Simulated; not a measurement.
Band-structure calculation, with input and output: Ir3O

- system: Ir3O (Im-3m, 4 atoms in the cell)
- method: DFT PBE, scalar-relativistic, plane waves, PAW, no spin polarisation

The structure was made by a generator, so it may or may not be a known phase. Figures and captions count atoms from 1; the log counts them from 0 in places.

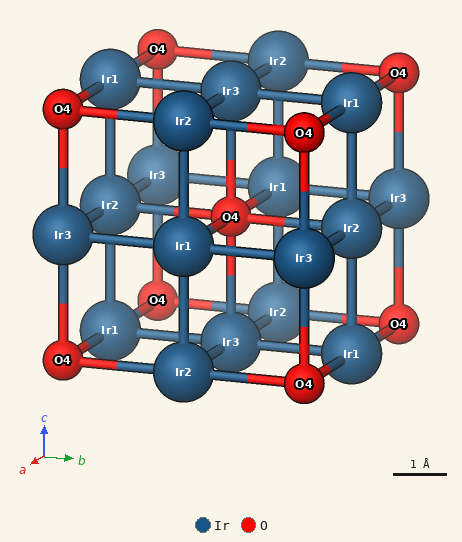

*The input geometry (ball-and-stick view of the cell 2 times as large as that of the calculation, set on its symmetry axes, seen slightly off an axis; atoms are numbered from 1 in the order of the input).*

Near neighbours in the crystal (not all of them lie inside the picture): Ir has 4 Ir at 2.47 Å and 2 O at 2.47 Å; O has 6 Ir at 2.47 Å.

## Results in brief

```json
{"quantity": "outcome", "value": "converged"}
{"quantity": "space group (tolerance 0.01 Å)", "value": "Im-3m (229)"}
{"quantity": "electrons treated", "value": "57"}
{"quantity": "free energy", "value": "−36366.0738 eV"}
{"quantity": "Fermi energy", "value": "17.902 eV"}
{"quantity": "gap on the k-point mesh", "value": "none (metallic)"}
{"quantity": "pressure", "value": "−0.01 GPa"}
{"quantity": "largest force (length of the vector)", "value": "under 0.001 eV/Å"}
{"quantity": "hardware", "value": "1 thread of Arm Neoverse V1, 24 GiB of memory available, shared host"}
{"quantity": "wall time", "value": "60 s"}
{"quantity": "peak memory", "value": "0.49 GiB"}
```

## Remarks

Spin–orbit coupling is left out, which matters for Ir. The cell holds an odd number of electrons but the run has no spin polarisation.

## The input
```yaml
crystal:
  lattice:
    - [-2.4742711657, 2.4742711657, 2.4742711657]
    - [2.4742711657, -2.4742711657, 2.4742711657]
    - [2.4742711657, 2.4742711657, -2.4742711657]
  atoms:
    - { symbol: Ir, position: [0.0, 0.5, 0.5] }
    - { symbol: Ir, position: [0.5, 0.0, 0.5] }
    - { symbol: Ir, position: [0.5, 0.5, 0.0] }
    - { symbol: O, position: [0.0, 0.0, 0.0] }
basis:
  ecutwfc: 420
kpoints:
  mp_grid: { grid: [14, 14, 14] }
  band_path:
    path:
      - [[0.0, 0.0, 0.0], [0.5, -0.5, 0.5], [0.0, 0.0, 0.5], [0.0, 0.0, 0.0], [0.25, 0.25, 0.25], [0.5, -0.5, 0.5]]
      - [[0.25, 0.25, 0.25], [0.0, 0.0, 0.5]]
    npoints: 14
hamiltonian:
  xc: pbe
scf:
  occupations: { method: gaussian, width: 0.1 }
  n_extra_bands: 10
output:
  forces: true
  stress: true
  eigenvalues: true
  populations: true
  dos: { projected: true, de: 0.02, nscf_kmesh: { grid: [17, 17, 17] } }
  bader: true
  write_density: true
  write_potential: true
  elf: true
  volumetric_format: npy
```

Launch command:
```bash
dft run input.yaml --threads 1 --pin off --max-ram 2560MiB --backend cpu --events-out ev --progress --plain --runs-dir out
```

## Log
```
scf.n_extra_bands = 10 over 29 filled bands (N_el = 57.0): the run solves 39 bands
Engine: dft, aarch64-unknown-linux-gnu
Pseudopotentials: kind: paw
Pseudopotential: Ir, paw, valence charge 17, recommended cutoff 420 eV (normal), Ir.paw
Pseudopotential: O, paw, valence charge 6, recommended cutoff 420 eV (normal), O.paw
Functional definition: PBE
  parameter kappa = 0.804
  parameter beta = 0.06672455060314922
  exchange = pbe_x(kappa = kappa, mu = beta*pi^2/3)
  correlation = pbe_c(beta = beta)
Crystal: 4 atoms, lattice volume = 60.590 Å³
Basis set: ecut = 420 eV, 1205 PW (Γ), exchange–correlation on 60×60×60 points (8 copies of the dense FFT grid, shifted against one another)
Bands: 39, of which v1, the nominal top of the filled ones, is band 29 counted from 1 (28 counted from 0)
Symmetry: 48 space group operations
Space group: Im-3m (ITA 229), of the structure as read, at distance tolerance 3.9e-5 Å
k-points: 104 of 2744
Non-local potential: Ir, projectors of the file, l = 0: 3, l = 1: 2, l = 2: 2, l = 3: 1
Non-local potential: O, projectors of the file, l = 0: 2, l = 1: 2, l = 2: 1
PAW form: soft (Blöchl's): semilocal exchange-correlation on the pseudo side does not see the compensation charge
PAW one-centre angular grid: Ir, 590 points (default); XC on 64 Gauss nodes
PAW one-centre angular grid: O, 110 points (default); XC on 64 Gauss nodes
Initial density: superposition of atomic densities (neutral atoms: chi_scale 0, normalization atom), corrected by the library's trained network
Initial wavefunctions: pseudopotential atomic-orbital guess
Functional: x = pbe(κ = 0.804, μ = 0.2195149727645171), c = pbe(β = 0.06672455060314922)
SCF iter   1: F=—  HF=-36366.079806 eV  |F-HF|=—  |Δ(HF+E_count)|=         —  Δρ=1.01e-2  dr2=3.83e-2  ethr=1.77e-3  ⟨swp⟩=5.4  Hψ=15106  notcnv=0  defer=29
preconditioner: auto → Kerker (q_TF=auto, 2.701 Å⁻¹)  [metal: Δε(μ)=0.012 eV  Ē_g=10.072 eV  σ=0.100 eV  W_gap=0.07  n_scr=18 (ndim 8)  ℏωp=27.4 eV  f_vac=0.000  D(μ)=4.53/eV (n_scr^D=54)]
SCF iter   2: F=—  HF=-36366.076074 eV  |F-HF|=—  |Δ(HF+E_count)|=   3.73e-3  Δρ=5.40e-3  dr2=1.40e-2  ethr=6.71e-5  ⟨swp⟩=1.2  Hψ=5180  notcnv=0  defer=69
SCF iter   3: F=—  HF=-36366.073752 eV  |F-HF|=—  |Δ(HF+E_count)|=   2.32e-3  Δρ=9.52e-4  dr2=5.99e-4  ethr=2.45e-5  ⟨swp⟩=2.0  Hψ=4941  notcnv=0  defer=69
SCF iter   4: F=—  HF=-36366.073764 eV  |F-HF|=—  |Δ(HF+E_count)|=   1.20e-5  Δρ=2.10e-4  dr2=3.04e-5  ethr=1.05e-6  ⟨swp⟩=2.4  Hψ=5558  notcnv=0  defer=69
SCF iter   5: F=—  HF=-36366.073769 eV  |F-HF|=—  |Δ(HF+E_count)|=   4.97e-6  Δρ=5.62e-5  dr2=1.01e-6  ethr=5.34e-8  ⟨swp⟩=2.0  Hψ=5021  notcnv=0  defer=69
SCF iter   6: F=-36366.073770 eV  HF=-36366.073770 eV  |F-HF|=3.13e-8  |Δ(HF+E_count)|=   8.06e-7  Δρ=1.01e-5  dr2=3.04e-8  ethr=1.75e-10  ⟨swp⟩=11.9  Hψ=26069  notcnv=0
SCF 1 converged in 6 iterations: F = -36366.073770 eV  dr2 = 3.04e-8
  greatest PAW one-centre occupation: 1.000 electrons in one spin orbital (limit 2), on the Ir atom at site 2 (counted from 0), in its partial waves of l = 0
```

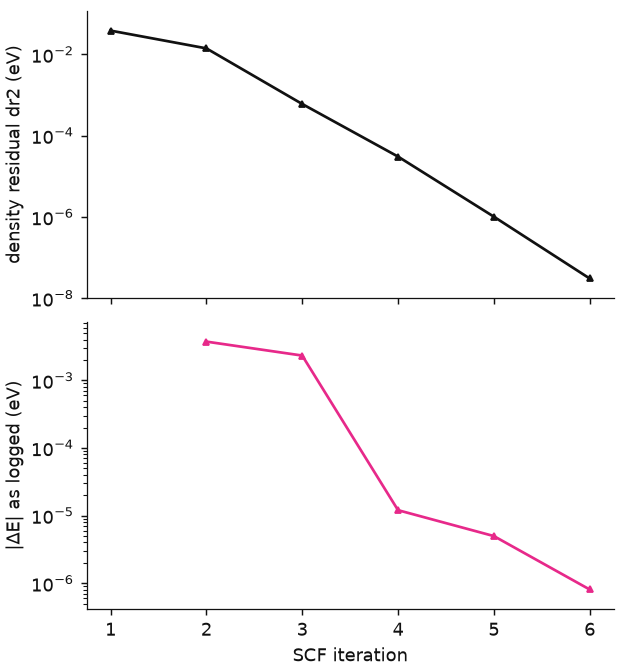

*Convergence of the self-consistent field: density residual dr2 and size of the energy change against the SCF iteration.*

The residual falls at every step.

```
NSCF: frozen V_eff on 86 k-points
NSCF: frozen V_eff on 165 k-points
SCF converged after 6 iterations
Free energy (F): -36366.073770 eV
Harris-Foulkes:  -36366.073770 eV  (|F-HF|=3.13e-8)
Internal energy: -36366.049678 eV  (E = F + TS)
E sigma→0 (E₀):  -36366.061724 eV
Entropy (-TS):   -0.024092 eV (-6.023 meV/atom)
Fermi energy:    17.902435 eV
--- Per-component energies (eV) ---
  E_band       = -564.161127
  E_kinetic    = 2034.107051
  E_local      = -4598.203936  (includes V_loc(G=0)·N_el)
  E_nonlocal   = 271.415112
  E_hartree    = 1722.724073
  E_xc         = -871.128300
  E_vxc        = -985.504220  (∫ρ·V_xc dr)
  E_paw        = -27827.951897  (= ΣΔE_a)
  E_vpaw       = -731.421243  (= ΣTr[D̂ρ^β])
  E_aug_tail   = 0.002376  (compensation charges beyond the density's cutoff)
  E_ewald      = -7097.014157
  E_smearing   = -0.024092  (= −TS)
  E_closure    = 0.000000  (closes the sum)
  Σ components = -36366.073770   (vs F -36366.073770, Δ=0.00e0)
--- Forces (eV/Å), atoms counted from 1 ---
  atom   1  Ir     0.00000000    -0.00000000     0.00000000
  atom   2  Ir     0.00000000    -0.00000000    -0.00000000
  atom   3  Ir     0.00000000    -0.00000000     0.00000000
  atom   4  O     -0.00000000     0.00000000     0.00000000
  max |Σ_I F_I| component: 8.31e-29 eV/Å
--- Stress (GPa, compression-positive) ---
       -0.008094      -0.000000       0.000000
       -0.000000      -0.008094       0.000000
        0.000000       0.000000      -0.008094
  P = ⅓ Tr σ = -0.0081 GPa (-0.081 kbar)
--- Band table (eV; the first three rows and the last of 104) ---
  k-point 0: bands = ["-74.5322", "-74.4188", "-74.4188", "-31.9363", "-31.9363", "-31.9363", "-31.2025", "-31.2025", "-31.2025", "-30.9095", "-30.9095", "-30.9095", "-0.5170", "10.0470", "11.6665", "11.6665", "11.9277", "11.9277", "11.9277", "14.1358", "14.1358", "14.1358", "16.1738", "17.1407", "17.1407", "17.1407", "17.4902", "17.4902", "18.6687", "18.6687", "18.6687", "21.9471", "23.4219", "23.4219", "23.4219", "28.0188", "28.0188", "28.0188", "29.6835"]
  k-point 1: bands = ["-74.5309", "-74.4201", "-74.4188", "-31.9364", "-31.9245", "-31.9240", "-31.2036", "-31.2025", "-31.2019", "-30.9227", "-30.9221", "-30.9101", "-0.5066", "10.0993", "11.6912", "11.7341", "11.9327", "11.9610", "11.9815", "14.0189", "14.0740", "14.1622", "16.2840", "17.0906", "17.0925", "17.1201", "17.5242", "17.6260", "18.5593", "18.6140", "18.6171", "21.3933", "23.0121", "23.4349", "23.9048", "27.9095", "28.0608", "28.0614", "29.8427"]
  k-point 2: bands = ["-74.5272", "-74.4238", "-74.4189", "-31.9367", "-31.8895", "-31.8877", "-31.2071", "-31.2026", "-31.2001", "-30.9611", "-30.9590", "-30.9120", "-0.4774", "10.2406", "11.7661", "11.9340", "11.9461", "12.0630", "12.1413", "13.7325", "13.9599", "14.2419", "16.5044", "16.9301", "16.9471", "17.0490", "17.6553", "17.9665", "18.2520", "18.4840", "18.4855", "20.4365", "22.0362", "23.4636", "24.6458", "27.6434", "28.1629", "28.1689", "30.3380"]
  k-point 103: bands = ["-74.4936", "-74.4936", "-74.3825", "-31.9507", "-31.9507", "-31.9507", "-31.1790", "-31.1790", "-31.1790", "-30.9220", "-30.9220", "-30.9220", "-0.4161", "11.3976", "11.3976", "11.8401", "13.0910", "13.0910", "13.0910", "13.4433", "13.4433", "13.4433", "16.5068", "16.5258", "16.5258", "16.5258", "17.4006", "17.4006", "18.7006", "18.7006", "18.7006", "20.3467", "20.3467", "20.3467", "23.7344", "23.7344", "28.3206", "29.4663", "32.9113"]
--- Löwdin populations: 4 sites ---
  site symbol       q [e]
     0     Ir     16.6492
     1     Ir     16.6492
     2     Ir     16.6492
     3      O      6.6900
  spilling = 0.006358 (of n_electrons = 57.000000)
--- Bader charges: 4 sites ---
  site symbol  charge [e]  shift [e]
     0     Ir      0.2540     0.0000
     1     Ir      0.2540     0.0000
     2     Ir      0.2540     0.0000
     3      O     -0.7621     0.0001
  estimated error of the sums over rays = 4.8e-4 e
```

## File bader_charges.tsv
```
# site	symbol	x_ang	y_ang	z_ang	partial_charge_e	electrons	volume_ang3	relative_density_drop	shared_charge_e	partial_wave_shift_e
# quadrature_error_electrons = 4.8e-4
0	Ir	2.4743	0.0000	0.0000	0.25405	76.74595	16.82	-	0.25405	0.00004
1	Ir	0.0000	2.4743	0.0000	0.25405	76.74595	16.82	-	0.25405	0.00004
2	Ir	0.0000	0.0000	2.4743	0.25405	76.74595	16.82	-	0.25405	0.00004
3	O	0.0000	0.0000	0.0000	-0.76214	8.76214	10.14	-	-0.76214	0.00012
```

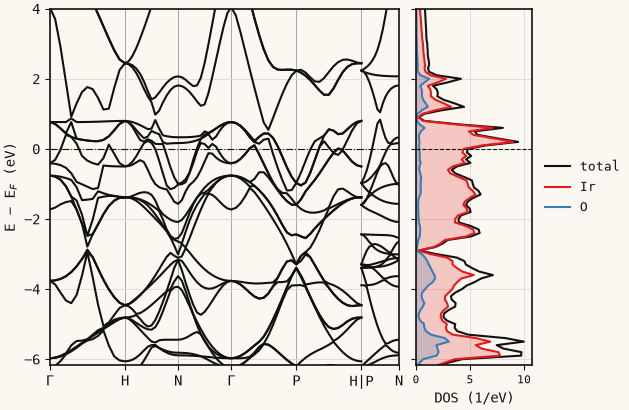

*Band structure along Γ–H–N–Γ–P–H|P–N and density of states (projected on Löwdin-orthogonalised atomic shells), with energies from the Fermi level.*

Bands cross the Fermi level: a metal at this level of theory.

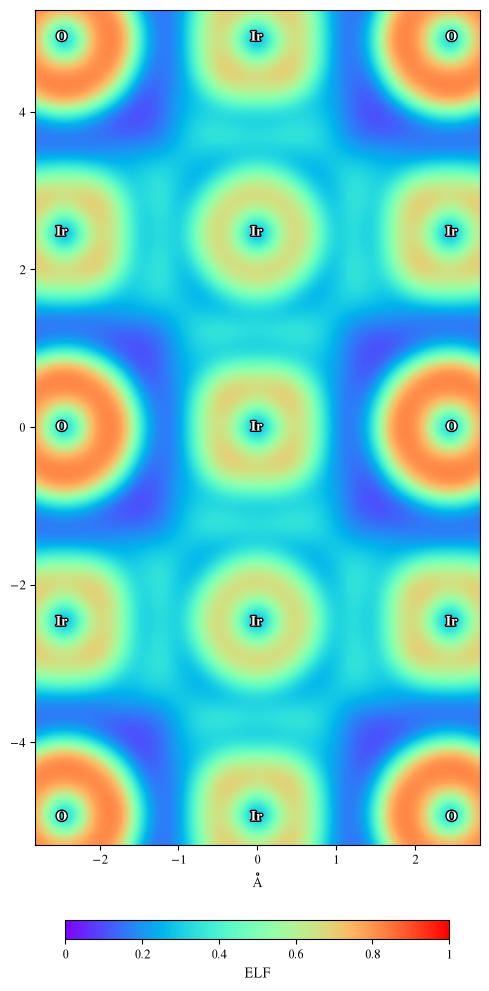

*Electron localisation function on the (001) plane of the conventional cell.*

The section cuts through Ir and O sites. Ir–Ir (2.47 Å): the ELF is about 0.35 at the midpoint (no localised pair between them). Ir–O (2.47 Å): the ELF is about 0.15 at the midpoint (a polar contact without a shared pair, in a metal). The strong features right at Ir lie inside the PAW spheres (semicore, d or f shells) and say nothing about bonding. The fields are those of the smooth PAW valence density.

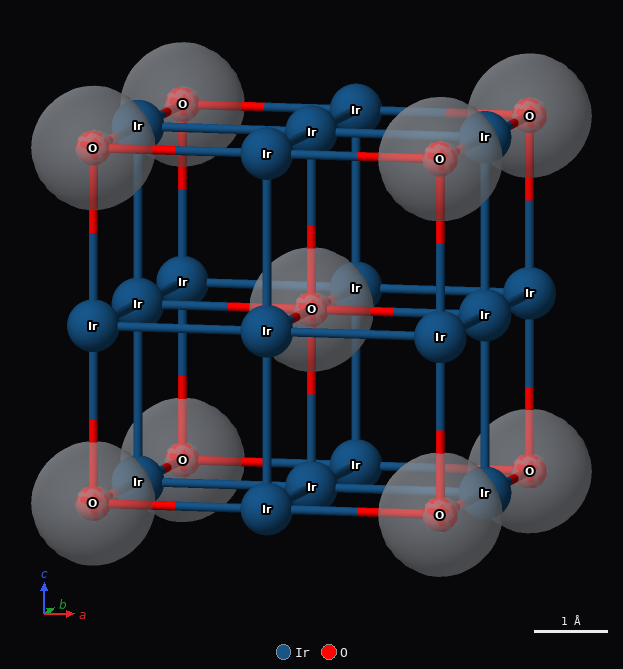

*Isosurface of the ELF at 0.6 (grey), seen at an oblique angle. Core shells and regions of very low density are left out. Sticks mark near contacts. The outline is the cell set on symmetry axes.*

Along the contacts the grid gives the following. Ir–Ir (2.47 Å): the ELF is about 0.35 at the midpoint (no shared electron pair). Ir–O (2.47 Å): the ELF is about 0.15 at the midpoint (no shared pair; the contact is polar).
